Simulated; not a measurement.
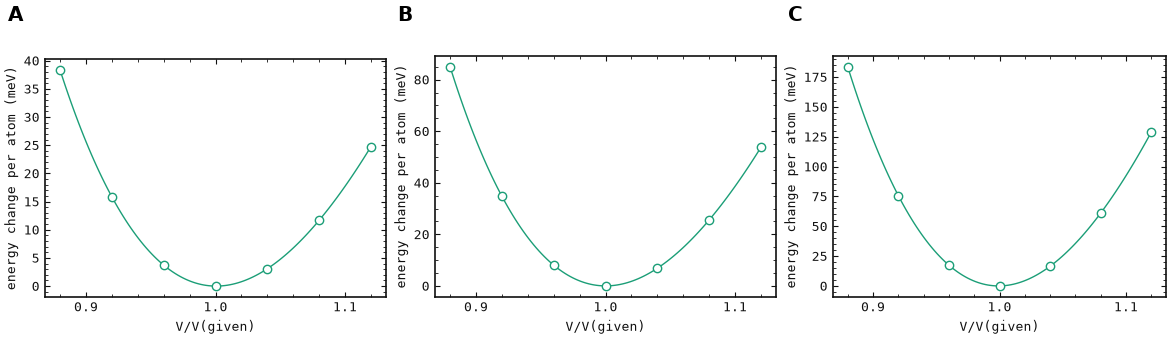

Each panel shows the energy change per atom against V/V(given) for one of these solids: Cl, Cmce (No. 64), 61.0 Å³/atom; Ta, P6/mmm (No. 191), 18.9 Å³/atom; Te, P6_3/mmc (No. 194), 33.2 Å³/atom.

Computed with an electronic-structure code: plane-wave DFT, scalar-relativistic PAW made under PBE with cores redone for the functional, no dispersion; the given relaxed cell is scaled uniformly, energy at zero smearing counts from the unscaled cell, pressure at the given Fermi-Dirac smearing is positive in compression. Level: revPBE, no spin polarisation.

> Match the panels to the solids.

A is Cl (energy change per atom from 0.00 meV to 38.31 meV, V0 60.99 Å³/atom, B0 11.1 GPa); B is Te (energy change per atom from 0.00 meV to 84.93 meV, V0 33.2 Å³/atom, B0 44.7 GPa); C is Ta (energy change per atom from 0 meV to 184 meV, V0 18.88 Å³/atom, B0 179 GPa).

For Cl, limits of the calculation: bonds stretch with the cell, so the curve is stiffer than the relaxed crystal; no dispersion: the cell expands far past the measured one.

Time and hardware: 21 timed runs behind this (revPBE equation of state; inputs of 3 to 4 atoms) took 1.9 to 6.4 s of wall time each (median 3.1 s), on 2 threads of Arm Neoverse V2 (where recorded). Some hosts were shared, so the times are rough. The program was a development build.
